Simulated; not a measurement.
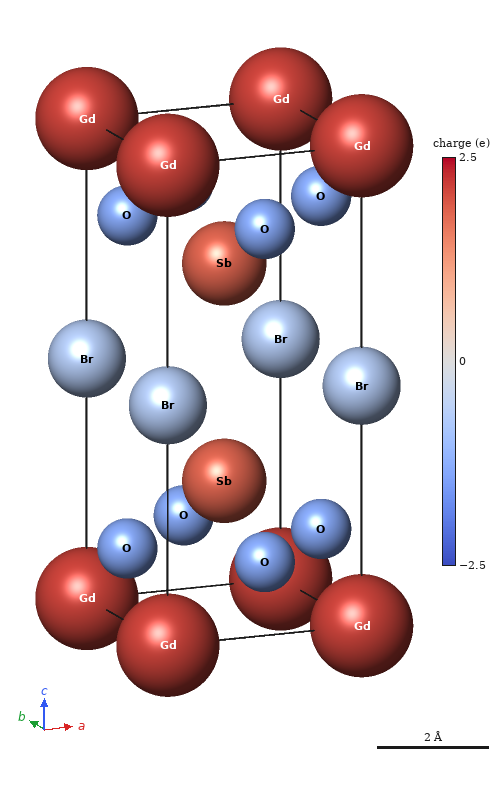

Spheres-only drawing of the structure, looking slightly off an axis. The lines enclose the simulation cell; boundary atoms appear with their images. The atoms of this GdSb2BrO4 cell are coloured by their Bader charge.

Results below were computed with DFT, PAW plane waves, PBE; the settings were plane-wave cutoff 420 eV, a 6×6×3 mesh of k-points, Fermi-Dirac smearing of 0.1 eV, collinear spins. The state is ferromagnetic.

Question: Which way does the charge move?

Answer: Most positive: Gd; most negative: O. Charges: about Gd +2.1 e; Sb +1.8 e; Br -0.6 e; O -1.3 e.

The model is a generated cell, made by putting these elements into a known structure type (the compound may or may not exist in this form); its atoms and cell weren't optimised. A calculation with the program used it as input.

At this level of theory the cell isn't at rest (force components up to 0.8 eV/Å), so its distances can differ from those at equilibrium, the more so the softer the solid, and its magnetic state may change on relaxation.

Time and hardware: the run behind this (8 atoms in its input) took 67 s of wall time on one thread (processor not recorded). The program was a development build.
